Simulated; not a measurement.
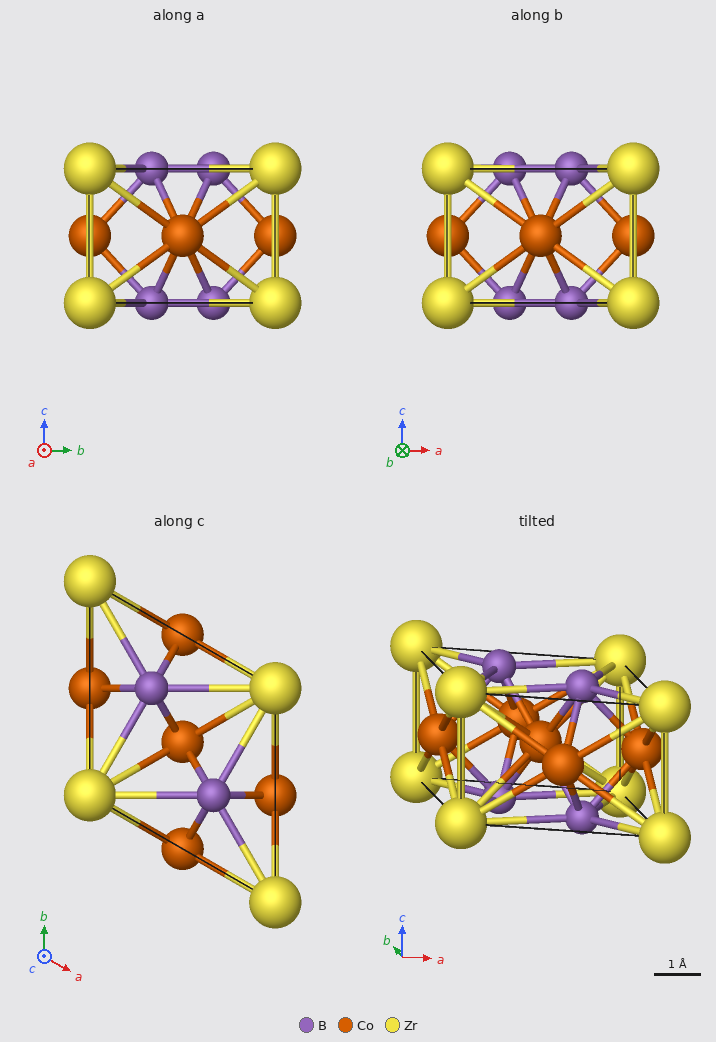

The figure gives a ball-and-stick picture of the atoms, viewed along the a axis, along the b axis, along the c axis and slightly off an axis. The frame is the conventional unit cell; atoms at its boundary are shown with their periodic copies.

Lattice parameters: a = 4.7021 Å, b = 4.7021 Å, c = 2.9495 Å, α = 90.000°, β = 90.000°, γ = 120.000°.

**Write the structure as a CIF with its space group and independent sites.**

```cif
data_structure
_symmetry_space_group_name_H-M 'P 6/m m m'
_symmetry_Int_Tables_number 191
_cell_length_a 4.7021
_cell_length_b 4.7021
_cell_length_c 2.9495
_cell_angle_alpha 90.000
_cell_angle_beta 90.000
_cell_angle_gamma 120.000
_cell_volume 56.48
loop_
_atom_site_label
_atom_site_type_symbol
_atom_site_symmetry_multiplicity
_atom_site_Wyckoff_symbol
_atom_site_fract_x
_atom_site_fract_y
_atom_site_fract_z
_atom_site_occupancy
B1 B 2 c 0.3333 0.6667 0.0000 1
Co1 Co 3 g 0.5000 0.0000 0.5000 1
Zr1 Zr 1 a 0.0000 0.0000 0.0000 1
```

The structure is a generated cell, made by putting these elements into a known structure type (the compound may or may not exist in this form); no relaxation was done. A calculation with the program used it as input.

At this level of theory the cell isn't at rest (compressed, at 19 GPa), so its distances can differ from those at equilibrium, the more so the softer the solid.

Timing: the run behind this (6 atoms in its input) needed 56 s (wall time) on one thread (processor not recorded). The program was a development build.
